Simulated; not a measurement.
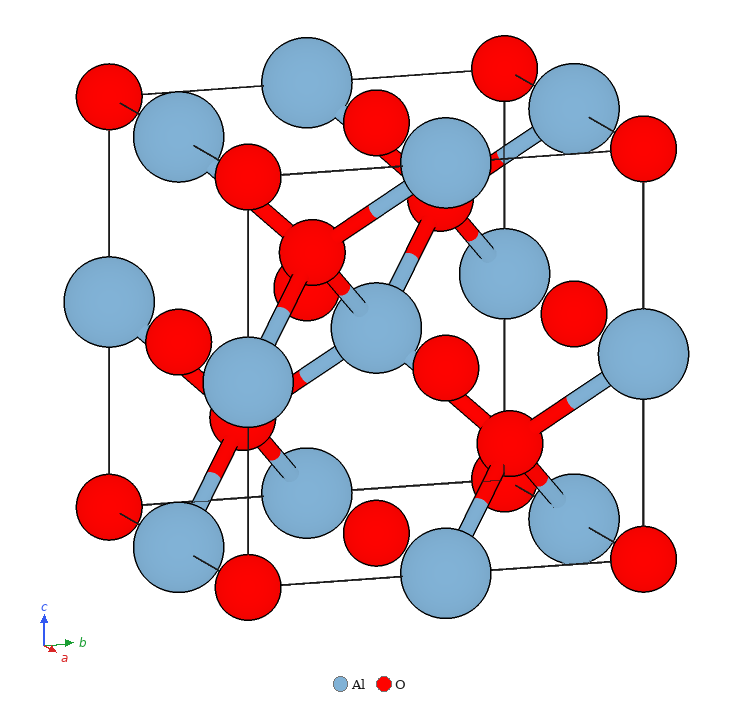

We look at a ball-and-stick model of the crystal slightly off an axis. Thin lines show the conventional unit cell, with boundary atoms drawn in all their periodic places. Cell: a = 4.89 Å, b = 4.89 Å, c = 4.89 Å, α = 90.00°, β = 90.00°, γ = 90.00°.

It goes back to a random cell made by a generator, so it need not be a real form of the compound. Earlier steps of the study may have refined or changed the cell and positions. The program was used for an electronic-structure calculation on it.

Question: Describe the crystal.

Answer: The formula is AlO2. Space group: F-43m (No. 216). Lattice: face-centred cubic. Cell content 4 Al, 8 O; Z = 4. Numbers of contacts at bonding distance: Al 4 and O 0 to 4 (mean 2.0).

Electronic-structure method: DFT PBE, scalar-relativistic, plane waves, PAW. Parameters: a cutoff energy of 420 eV, k-points about 0.14 Å⁻¹ apart, Gaussian smearing of 0.1 eV, collinear spins.

Question: Which atoms carry magnetic moments in this run, and how do they order?

Answer: The state reached is ferromagnetic. Sizes: O 0.4 to 0.6 μB; net moment 1.0 μB in the run's cell of 3 atoms.

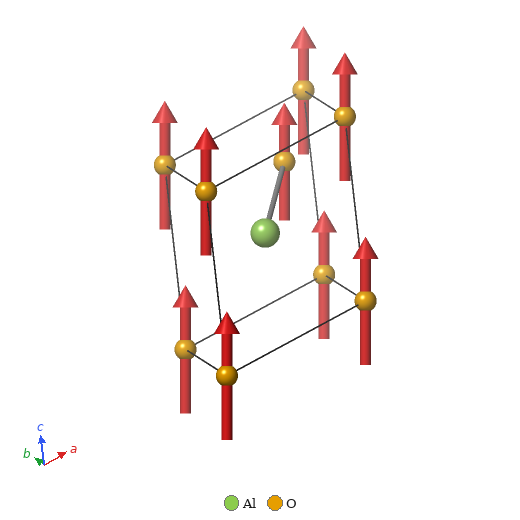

Site moments above 0.25 μB as arrows, small induced ones on non-metal atoms left out (red along the largest or up, blue against, purple across). The run's cell of 3 atoms is drawn, so axes and origin can differ from the first picture.

Question: Metal or not?

Answer: No gap: in this calculation bands cross the Fermi level.

Question: What does a Bader analysis give?

Answer: Al +2.41 e; O -1.36 to -1.05 e.

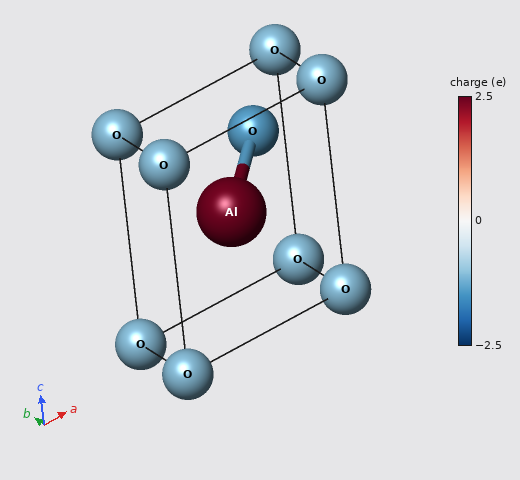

The atoms coloured by those charges. The run's cell of 3 atoms is drawn, so axes and origin can differ from the first picture.

Question: Is this the relaxed geometry?

Answer: Yes. All forces vanish to within 0.01 eV/Å. The pressure is 0.0 GPa, close to zero.

The run behind this (3 atoms in its input, 3 SCF iterations) took 33 s (wall time) on one thread of Intel Xeon Platinum 8375C (Ice Lake), with a peak memory of 0.47 GiB. Command: `dft run input.yaml --threads 1 --pin off --max-ram 2560MiB --backend cpu --events-out ev --progress --plain --runs-dir out`. The host was shared, and the program was a development build.
